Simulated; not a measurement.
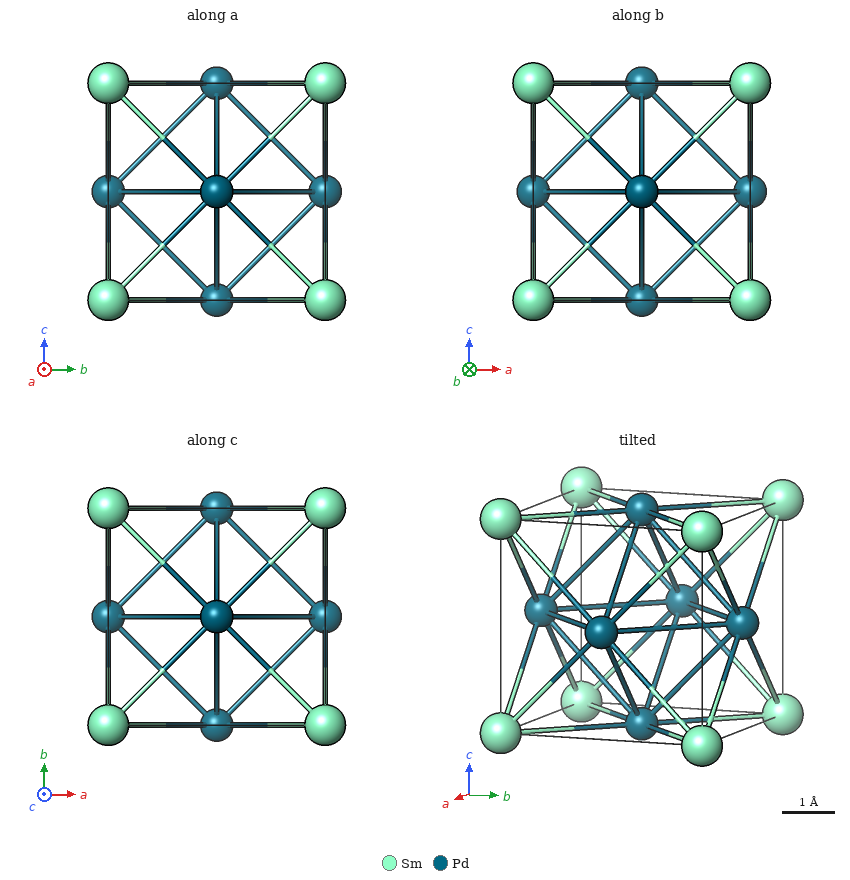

Ball-and-stick representation of a periodic structure, projected along the a axis, along the b axis, along the c axis and slightly off an axis. The parallelepiped is the conventional unit cell.

Lattice parameters: a = 4.174 Å, b = 4.174 Å, c = 4.174 Å, α = 90.00°, β = 90.00°, γ = 90.00°.

Question: From the views, write a table of Wyckoff sites.

Answer: Space group Pm-3m (No. 221).
| atom | site | x | y | z |
| --- | --- | --- | --- | --- |
| Sm | 1a | 0.0000 | 0.0000 | 0.0000 |
| Pd | 3c | 0.0000 | 0.5000 | 0.5000 |

Origin of the cell: a structure type known for this compound. Earlier steps of the study, as a rule a relaxation of our own, may have changed the cell and positions, so they can lie some per cent off the listed ones. It was run through an electronic-structure code as a DFT input.

The run behind this (4 atoms in its input, 2 SCF iterations) took 1.9 min on 2 threads of Arm Neoverse V2, with a peak memory of 1.9 GiB. The host was shared, so the time is rough. The program was a development build.
